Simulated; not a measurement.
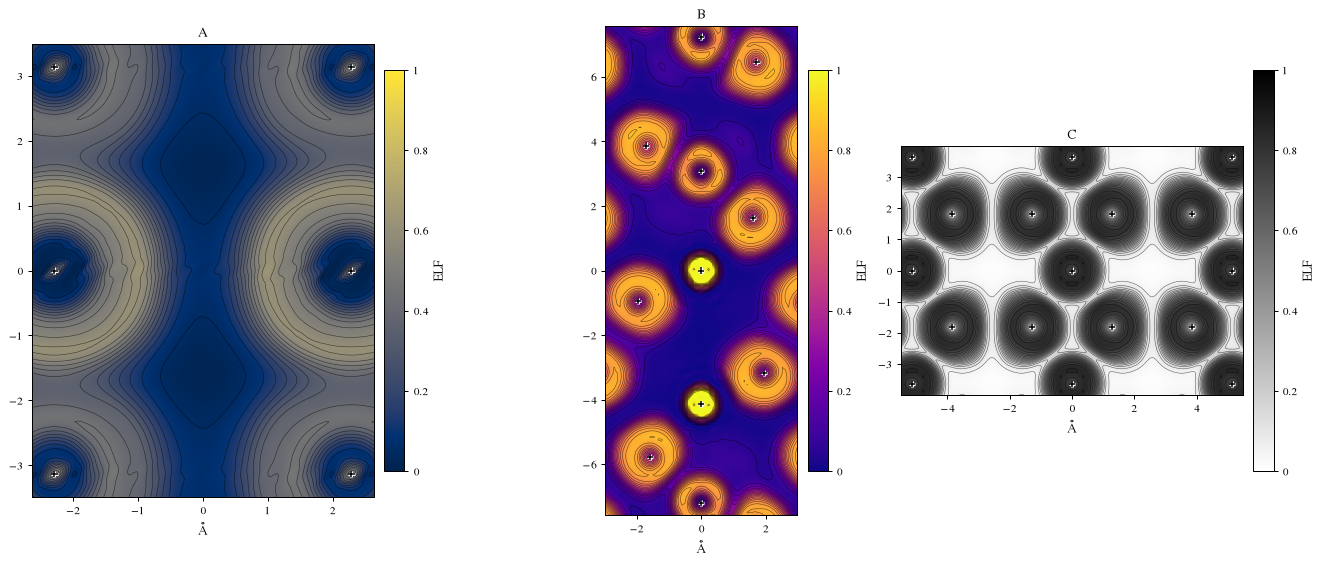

The ELF of 3 systems, each on a plane through atoms (crosses mark nuclei in the plane).

These are results of DFT, PBE, plane-wave PAW, default files, scalar-relativistic, not measurements.

System 1: LiNbO₃, the (100) plane of the conventional cell. Space group R-3.

System 2: HfO₂, the (011) plane of the conventional cell. Space group Fm-3m; computed pressure about −7 GPa in this cell.

System 3: BiTe, the (100) plane of the conventional cell. Space group I4/mmm; computed pressure about 2 GPa in this cell; computed without spin polarisation.

**Match each panel to its system.**

Panel A is system 3, BiTe: the plane holds Bi and Te. Bi–Te (3.14 Å): the ELF peaks at about 0.60 in the valence shell of Te, 1.3 Å from its nucleus, and drops to about 0.35 between the two atoms. Panel B is system 1, LiNbO₃: the plane holds Li, Nb and O. Nb–O (1.89 Å): the ELF peaks at about 0.80 in the valence shell of O, 0.6 Å from its nucleus, and drops to about 0.30 between the two atoms (no localised pair shows between them). Panel C is system 2, HfO₂: the plane holds Hf and O. Hf–O (2.23 Å): the ELF peaks at about 0.85 in the valence shell of O, 0.6 Å from its nucleus, and drops to about 0.15 between the two atoms (no shared electron pair shows on this line).

Run times: 3 timed runs behind this (inputs of 2 to 10 atoms) took 3.8 to 15 s of wall time each, on 1 to 4 threads of Intel Xeon Platinum 8488C (Sapphire Rapids). Launch command of the longest: `dft run input.yaml --threads 1 --pin off --max-ram 3072MiB --backend cpu --events-out ev --progress --plain --runs-dir out`. The hosts were shared, so the times are rough. The program was a development build.
